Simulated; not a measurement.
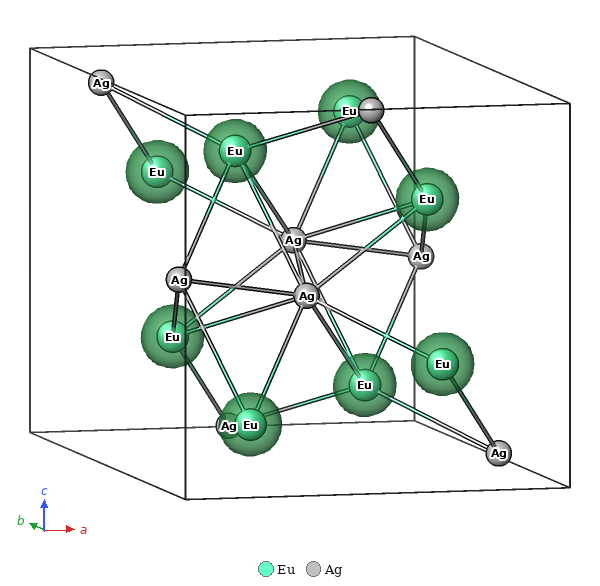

Figure. EuAg. Isosurface of the magnetisation density (up minus down) at +1.5 e/Å³ (green), seen slightly off an axis. Sticks mark near contacts.

Space group Pnma; a generated structure, not necessarily the stable one; built by placing these elements on a known structure type; no Hubbard U on the f states and no spin–orbit coupling; spin-polarised.

Computed with DFT PBE, scalar-relativistic, plane waves, PAW.

```
CELL_PARAMETERS angstrom
0.00000 4.80591 6.17903
0.00000 4.80591 -6.17903
-7.86201 0.00000 0.00000
ATOMIC_POSITIONS crystal
Eu 0.19232 0.05768 0.17922
Eu 0.69232 0.55768 0.17922
Eu 0.30768 0.94232 0.67922
Eu 0.80768 0.44232 0.67922
Eu 0.80768 0.94232 0.82078
Eu 0.30768 0.44232 0.82078
Eu 0.69232 0.05768 0.32078
Eu 0.19232 0.55768 0.32078
Ag 0.44013 0.80987 0.03731
Ag 0.94013 0.30987 0.03731
Ag 0.55987 0.69013 0.53731
Ag 0.05987 0.19013 0.53731
Ag 0.55987 0.19013 0.96269
Ag 0.05987 0.69013 0.96269
Ag 0.44013 0.30987 0.46269
Ag 0.94013 0.80987 0.46269
```

Describe the spin distribution.

The largest spin moments sit on Eu: +6.8 μB (×8) in one cell of 16 atoms: parallel moments (a ferromagnetic arrangement) in this solution. The cell of the calculation (16 atoms) carries 56.7 μB of net spin moment.

Run time: the PBE single point behind this (16 atoms in its input) took 47 s of wall time on 8 threads of Arm Neoverse V2, with a peak memory of 3.5 GiB. The command was `dft run input.yaml --threads 8 --pin off --max-ram 14336MiB --backend cpu --events-out ev --progress --plain --runs-dir out`. The host was shared, so the time is rough. The program was a development build.
